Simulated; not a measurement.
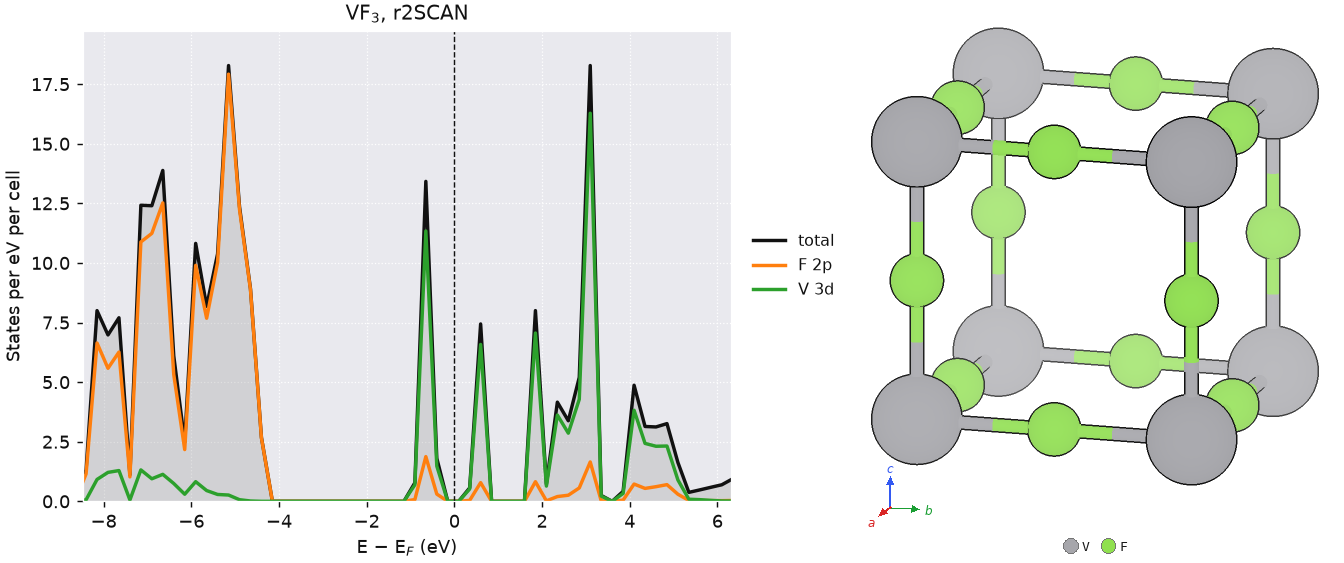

Density of states of VF₃, space group Pm-3m, 8 atoms in the cell, beside the structure. DFT with r2SCAN, PAW plane waves, spin-polarised, 5×5×5 k mesh, 500 eV cutoff. Energies are counted from the Fermi level. The partial curves are projected on Löwdin-orthogonalised atomic shells.

There is a gap; over the k points computed it is 0.80 eV. By projected weight, the top eV of the valence band is V 3d (85 %) and F 2p (15 %); the bottom eV of the conduction band is V 3d (90 %). Both edges come from the same d shell, so this is a d–d gap. Over the range shown, the centre of the V 3d weight lies 1.0 eV above the Fermi level, and about 30 % of the shell is filled.

The run kept no symmetry, so the electronic state (orbital or magnetic order) can be less symmetric than the lattice. The structure was built from a prototype or by substitution, so it need not be a known phase.

Run time: the run behind this (8 atoms in its input) needed 5.9 min of wall time on one thread (processor not recorded). The program was a development build.
